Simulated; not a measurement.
# Two runs on NaYbSe2

System: NaYbSe2 (4 atoms in the cell).
Method of the first run: DFT, PBE, plane waves, PAW, no spin polarisation.

The structure is a generated one, with these elements put on the sites of a known structure type; it need not be a known phase. Text and figures count atoms from 1; the logs count them from 0 in places.

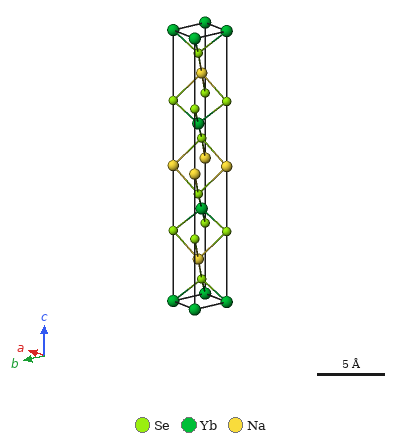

Fig. 1: The structure as given in the input (ball-and-stick view of the cell 3 times as large as that of the calculation, set on its symmetry axes, seen at an oblique angle).

Input, the first run:
```yaml
crystal:
  lattice:
    - [4.059062, 0.0, 0.0]
    - [-2.029531, 3.515252, 0.0]
    - [-2.029531, 1.171751, 6.920825]
  atoms:
    - { symbol: Se, position: [0.26, 0.74, 0.78] }
    - { symbol: Se, position: [0.74, 0.26, 0.22] }
    - { symbol: Yb, position: [0.0, 0.0, 0.0] }
    - { symbol: Na, position: [0.5, 0.5, 0.5] }
  symmetry: { tolerance: 0.0003 }
kpoints:
  mp_grid: { grid: [5, 5, 5], shift: [0, 0, 0] }
magnetization:
  spin_polarized: false
scf:
  occupations: { method: cold, width: 0.1984 }
  initial_density: { chi_scale: 0.0 }
hamiltonian:
  pseudopotentials: { kind: paw }
  xc: pbe
basis:
  ecutwfc: 420
output:
  forces: true
  stress: true
  eigenvalues: true
```

Launched with:
```bash
dft run input.yaml --threads 1 --pin off --max-ram 2560MiB --backend cpu --events-out ev --progress --plain --runs-dir out
```

Hardware: 1 thread of Arm Neoverse V1, 24 GiB of memory available, shared host.

Output, shortened to warnings, some set-up lines, iterations and results (the first run):
```
Basis set: ecut = 420 eV, 1943 PW (Γ), exchange–correlation on 60×60×100 points (8 copies of the dense FFT grid, shifted against one another)
Symmetry: 12 space group operations
k-points: 19 of 125
Initial density: superposition of atomic densities (chi_scale 0, normalization cell)
[...]
SCF iter   1: F=—  HF=-26226.308474 eV  |F-HF|=—  |Δ(HF+E_count)|=         —  Δρ=7.61e-2  dr2=6.48e0  ethr=3.10e-3  ⟨swp⟩=5.2  Hψ=2624  notcnv=0
SCF iter   2: F=—  HF=-26225.599919 eV  |F-HF|=—  |Δ(HF+E_count)|=   7.09e-1  S|Δr|=    0.00e0  Δρ=4.80e-2  dr2=3.23e0  ethr=3.10e-3  ⟨swp⟩=3.2  Hψ=1342  notcnv=0  defer=27
SCF iter   3: F=—  HF=-26226.089521 eV  |F-HF|=—  |Δ(HF+E_count)|=   4.90e-1  S|Δr|=    0.00e0  Δρ=6.98e-2  dr2=4.03e0  ethr=3.10e-3  ⟨swp⟩=3.3  Hψ=1448  notcnv=0  defer=27
SCF iter   4: F=—  HF=-26225.476511 eV  |F-HF|=—  |Δ(HF+E_count)|=   6.13e-1  S|Δr|=    0.00e0  Δρ=2.73e-2  dr2=4.50e-1  ethr=3.10e-3  ⟨swp⟩=2.2  Hψ=978  notcnv=0  defer=27
SCF iter   5: F=—  HF=-26225.309977 eV  |F-HF|=—  |Δ(HF+E_count)|=   1.67e-1  S|Δr|=    0.00e0  Δρ=2.72e-2  dr2=5.83e-1  ethr=6.93e-4  ⟨swp⟩=2.1  Hψ=1309  notcnv=0  defer=27
[... 9 lines ...]
SCF iter  15: F=—  HF=-26225.226852 eV  |F-HF|=—  |Δ(HF+E_count)|=   6.43e-6  S|Δr|=    0.00e0  Δρ=2.63e-5  dr2=6.85e-7  ethr=8.58e-8  ⟨swp⟩=1.1  Hψ=720  notcnv=0  defer=27
SCF iter  16: F=—  HF=-26225.226852 eV  |F-HF|=—  |Δ(HF+E_count)|=   9.88e-8  S|Δr|=    0.00e0  Δρ=5.60e-5  dr2=2.84e-6  ethr=1.05e-9  ⟨swp⟩=2.1  Hψ=1290  notcnv=0  defer=27
SCF iter  17: F=—  HF=-26225.226852 eV  |F-HF|=—  |Δ(HF+E_count)|=   1.07e-7  S|Δr|=    0.00e0  Δρ=2.78e-5  dr2=7.94e-7  ethr=1.05e-9  ⟨swp⟩=1.1  Hψ=715  notcnv=0  defer=27
SCF iter  18: F=-26225.226852 eV  HF=-26225.226852 eV  |F-HF|=3.94e-9  |Δ(HF+E_count)|=   4.40e-8  S|Δr|=    0.00e0  Δρ=1.28e-6  dr2=1.95e-9  ethr=1.54e-10  ⟨swp⟩=10.5  …
SCF 1 converged in 18 iterations: F = -26225.226852 eV  dr2 = 1.95e-9
SCF converged after 18 iterations
Stability not checked: this state was not tested for a lower state beside it, because cold or Methfessel-Paxton smearing, or corrected tetrahedra, fill the levels in a way that the test cannot read (fill_not_monotonic; see scf.lower_state_search)
Free energy (F): -26225.226852 eV
Harris-Foulkes:  -26225.226852 eV  (|F-HF|=3.94e-9)
Internal energy: -26225.465107 eV  (E = F + TS)
E sigma→0 (E₀):  -26225.306270 eV
Entropy (-TS):   0.238255 eV (59.564 meV/atom)
Fermi energy:    7.910738 eV
--- Per-component energies (eV) ---
  E_band       = -966.197130
  E_kinetic    = 725.051125
  E_local      = -13216.735898  (includes V_loc(G=0)·N_el)
  E_nonlocal   = -548.412243
  E_hartree    = 5998.578960
  E_xc         = -417.699409
  E_vxc        = -459.015672  (∫ρ·V_xc dr)
  E_paw        = -11426.945051  (= ΣΔE_a)
  E_vpaw       = 535.754953  (= ΣTr[D̂ρ^β])
  E_aug_tail   = -0.001193  (compensation charges beyond the density's cutoff)
  E_ewald      = -7339.301397
  E_smearing   = 0.238255  (= −TS)
  E_closure    = 0.000000  (closes the sum)
  Σ components = -26225.226852   (vs F -26225.226852, Δ=0.00e0)
--- Forces (eV/Å), atoms counted from 1 ---
  atom   1  Se     0.00000000    -0.00000001    -0.53256698
  atom   2  Se    -0.00000000     0.00000001     0.53256698
  atom   3  Yb     0.00000000    -0.00000000     0.00000000
  atom   4  Na     0.00000000     0.00000000     0.00000000
  max |Σ_I F_I| component: 1.16e-18 eV/Å
--- Stress (GPa, compression-positive) ---
        2.596581      -0.000000      -0.000000
        0.000000       2.596581      -0.000000
       -0.000000      -0.000000       2.437915
  P = ⅓ Tr σ = 2.5437 GPa (25.437 kbar)
```

For the second run the input was changed thus:
```diff
-  mp_grid: { grid: [5, 5, 5], shift: [0, 0, 0] }
+  mp_grid: { grid: [6, 6, 6], shift: [0, 0, 0] }
-  occupations: { method: cold, width: 0.1984 }
+  occupations: { method: fermi_dirac, width: 0.1 }
```

Predict how the results change.

The energy of the second run (smearing taken to zero) is 8.9 meV per atom lower, the joint effect of these numerical settings, which can't be told apart here. The pressure goes from 2.54 to 3.00 GPa. The largest force goes from 0.533 to 0.615 eV/Å. The SCF takes 15 iterations against 18. The irreducible k-points go from 19 to 32.

Output, shortened to warnings, some set-up lines, iterations and results (the second run):
```
Basis set: ecut = 420 eV, 1943 PW (Γ), exchange–correlation on 60×60×100 points (8 copies of the dense FFT grid, shifted against one another)
Symmetry: 12 space group operations
k-points: 32 of 216
Initial density: superposition of atomic densities (chi_scale 0, normalization cell)
[...]
SCF iter   1: F=—  HF=-26226.685562 eV  |F-HF|=—  |Δ(HF+E_count)|=         —  Δρ=7.82e-2  dr2=6.84e0  ethr=3.10e-3  ⟨swp⟩=5.3  Hψ=4469  notcnv=0
SCF iter   2: F=—  HF=-26226.085932 eV  |F-HF|=—  |Δ(HF+E_count)|=   6.00e-1  Δρ=4.64e-2  dr2=2.80e0  ethr=3.10e-3  ⟨swp⟩=4.0  Hψ=2865  notcnv=0  defer=32
SCF iter   3: F=—  HF=-26225.782031 eV  |F-HF|=—  |Δ(HF+E_count)|=   3.04e-1  Δρ=5.30e-2  dr2=2.79e0  ethr=3.10e-3  ⟨swp⟩=4.2  Hψ=2807  notcnv=0  defer=45
SCF iter   4: F=—  HF=-26225.699157 eV  |F-HF|=—  |Δ(HF+E_count)|=   8.29e-2  Δρ=4.71e-2  dr2=2.14e0  ethr=3.10e-3  ⟨swp⟩=1.5  Hψ=1519  notcnv=0  defer=36
SCF iter   5: F=—  HF=-26225.459375 eV  |F-HF|=—  |Δ(HF+E_count)|=   2.40e-1  Δρ=1.91e-2  dr2=3.42e-1  ethr=3.10e-3  ⟨swp⟩=2.0  Hψ=1323  notcnv=0  defer=36
[... 6 lines ...]
SCF iter  12: F=—  HF=-26225.432501 eV  |F-HF|=—  |Δ(HF+E_count)|=   8.96e-7  Δρ=9.99e-5  dr2=1.12e-5  ethr=1.45e-8  ⟨swp⟩=2.2  Hψ=1932  notcnv=0  defer=39
SCF iter  13: F=—  HF=-26225.432501 eV  |F-HF|=—  |Δ(HF+E_count)|=   3.10e-7  Δρ=4.27e-5  dr2=1.87e-6  ethr=1.45e-8  ⟨swp⟩=1.0  Hψ=1205  notcnv=0  defer=39
SCF iter  14: F=—  HF=-26225.432501 eV  |F-HF|=—  |Δ(HF+E_count)|=   7.60e-8  Δρ=1.13e-5  dr2=1.29e-7  ethr=2.87e-9  ⟨swp⟩=1.2  Hψ=1230  notcnv=0  defer=39
SCF iter  15: F=-26225.432501 eV  HF=-26225.432501 eV  |F-HF|=6.73e-10  |Δ(HF+E_count)|=   3.52e-9  Δρ=1.14e-6  dr2=1.05e-9  ethr=1.54e-10  ⟨swp⟩=11.6  Hψ=6140  notcnv=0
SCF 1 converged in 15 iterations: F = -26225.432501 eV  dr2 = 1.05e-9
SCF converged after 15 iterations
Free energy (F): -26225.432501 eV
Harris-Foulkes:  -26225.432501 eV  (|F-HF|=6.73e-10)
Internal energy: -26225.251595 eV  (E = F + TS)
E sigma→0 (E₀):  -26225.342048 eV
Entropy (-TS):   -0.180906 eV (-45.226 meV/atom)
Fermi energy:    7.828973 eV
--- Per-component energies (eV) ---
  E_band       = -970.562020
  E_kinetic    = 725.716801
  E_local      = -13209.878879  (includes V_loc(G=0)·N_el)
  E_nonlocal   = -551.466270
  E_hartree    = 5992.679661
  E_xc         = -418.122507
  E_vxc        = -459.562165  (∫ρ·V_xc dr)
  E_paw        = -11424.877812  (= ΣΔE_a)
  E_vpaw       = 539.267218  (= ΣTr[D̂ρ^β])
  E_aug_tail   = -0.001193  (compensation charges beyond the density's cutoff)
  E_ewald      = -7339.301397
  E_smearing   = -0.180906  (= −TS)
  E_closure    = 0.000000  (closes the sum)
  Σ components = -26225.432501   (vs F -26225.432501, Δ=0.00e0)
--- Forces (eV/Å), atoms counted from 1 ---
  atom   1  Se     0.00000000    -0.00000001    -0.61514738
  atom   2  Se    -0.00000000     0.00000001     0.61514738
  atom   3  Yb     0.00000000    -0.00000000     0.00000000
  atom   4  Na     0.00000000     0.00000000     0.00000000
  max |Σ_I F_I| component: 2.10e-30 eV/Å
--- Stress (GPa, compression-positive) ---
        3.068435       0.000000      -0.000000
        0.000000       3.068435      -0.000000
       -0.000000      -0.000000       2.848409
  P = ⅓ Tr σ = 2.9951 GPa (29.951 kbar)
```

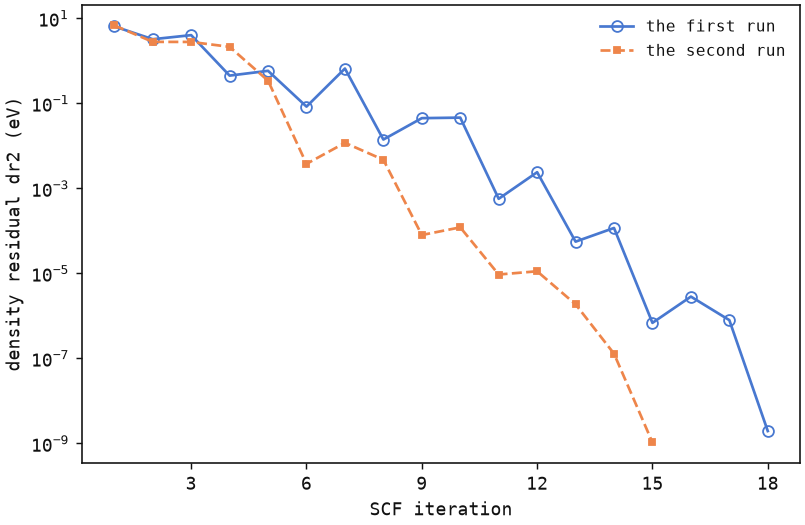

Fig. 2: Convergence of the two runs: density residual dr2 against the SCF iteration. The first run takes 18 iterations in all, and the second run takes 15.

The two runs side by side:

| quantity | the first run | the second run |
| --- | --- | --- |
| outcome | converged | converged |
| free energy per atom (eV) | −6556.3067 | −6556.3581 |
| energy per atom, smearing taken to zero (eV) | −6556.3266 | −6556.3355 |
| pressure (GPa) | 2.54 | 3.00 |
| largest force (eV/Å) | 0.533 | 0.615 |
| SCF iterations | 18 | 15 |
| irreducible k-points | 19 | 32 |
| plane waves at Γ | 1943 | 1943 |
| wall time (shared host) | 7.8 s | 11 s |
